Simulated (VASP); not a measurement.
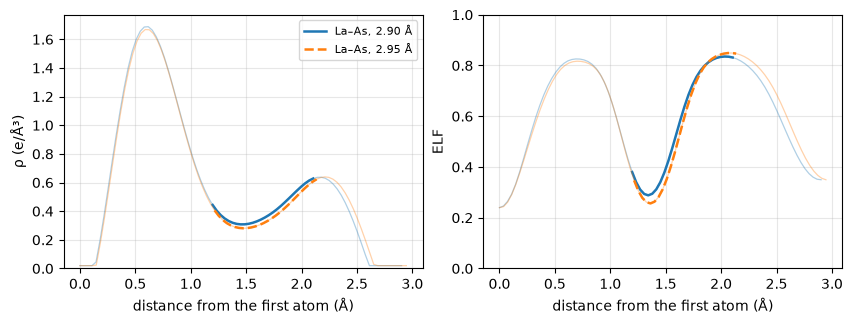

Figure 1: LaAs. Valence charge density (pseudo) and electron localisation function along straight lines between neighbouring atoms. Thin, pale parts lie inside the atomic spheres.

Space group R3m; started from the zincblende prototype, which need not be the ambient phase; changed on purpose from its base cell (epitaxial 111 strain -5.0%).

All numbers below come from VASP, DFT, PBE, plane waves, PAW.

In a PAW calculation such maps are meaningful between the atoms, not at the nuclei.

> Compare the contacts.

La–As (2.90 Å): ρ at the midpoint is about 0.31 e/Å³; the ELF is about 0.35 at the midpoint.
La–As (2.95 Å): the density is about 0.28 e/Å³ at the midpoint; the ELF is about 0.30 at the midpoint.

The PBE single point behind this (2 atoms in its input) took 80 s on one MPI rank of Intel Xeon Platinum 8488C. Launch command: `mpirun -np 1 vasp_std`. The host was shared, so the time is rough.
